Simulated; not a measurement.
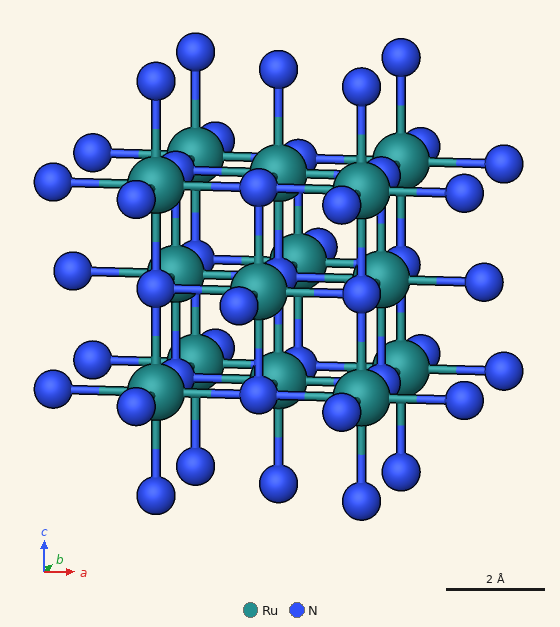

This is solid RuN (a generated structure, set up in Fm-3m). Style: ball-and-stick. Shown: the conventional cell (4 times the calculation's cell), slightly off an axis. Lengths and directions refer to the drawn axes.

Theory: DFT, PBE, PAW with the program's default frozen-core files, scalar-relativistic. Set-up: plane-wave cutoff 420 eV; k-point mesh 14 × 14 × 14; occupations fermi dirac; smearing width 0.08 eV; no spin polarisation.

Change: Atoms are displaced by 0.06 Å: N 0.06 Å along +a, Ru 0.06 Å along −a. No relaxation follows.

Question: What is the effect?

Answer: Energy change: −22.9 meV per atom. The pressure goes from 0.0 to 1.7 GPa. The principal stresses (compression positive) are 4.7 GPa along a and 0.1 GPa across it. The largest forces, 0.65 eV/Å, act on Ru and N; on the Ru atom it points along −a. The forces point along the displacements, not back (cosine 1.00). Some distances before and after: N–Ru 2.153 → 2.033 to 2.273 Å. The space group (tolerance 0.01 Å) goes from Fm-3m (No. 225) to I4mm (No. 107).

Of two timed runs behind this (inputs of 2 atoms), the shorter took 7 s of wall time and the longer 11 s, on one thread (processor not recorded). The program was a development build.
